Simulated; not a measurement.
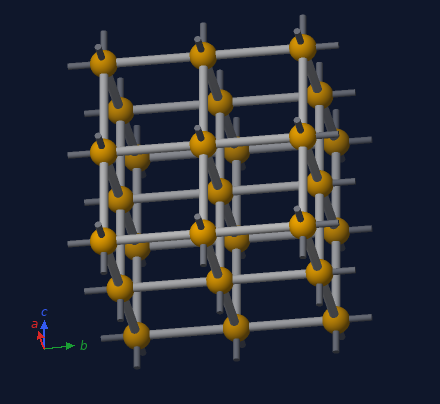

A cut-out of a periodic net derived from a crystal structure. Nodes are coloured by topological kind. Edges to nodes outside the piece are drawn as stubs.

Question: Describe the net.

Answer: A uninodal 6-connected, three-periodic net. It is the pcu net, known from NaCl, ReO3 and the B-X framework of perovskite.

Question: Give point symbol and coordination sequence.

Answer: 4^12.6^3, sequence 6, 18, 38, 66.

Origin of the net. ThS (space group Fm-3m, No. 225). Coordinates: the input geometry of an electronic-structure calculation (not necessarily at equilibrium). Bonds are taken as S–Th below 3.2 Å; no other contact counts. Atoms with one bond or none are removed and atoms with two bonds are replaced by edges, until no such atom is left. Th and S are 6-connected nodes.

Cost: the LDA single point behind this (2 atoms in its input) took 4.1 s on 4 threads (processor not recorded). The program was a development build.
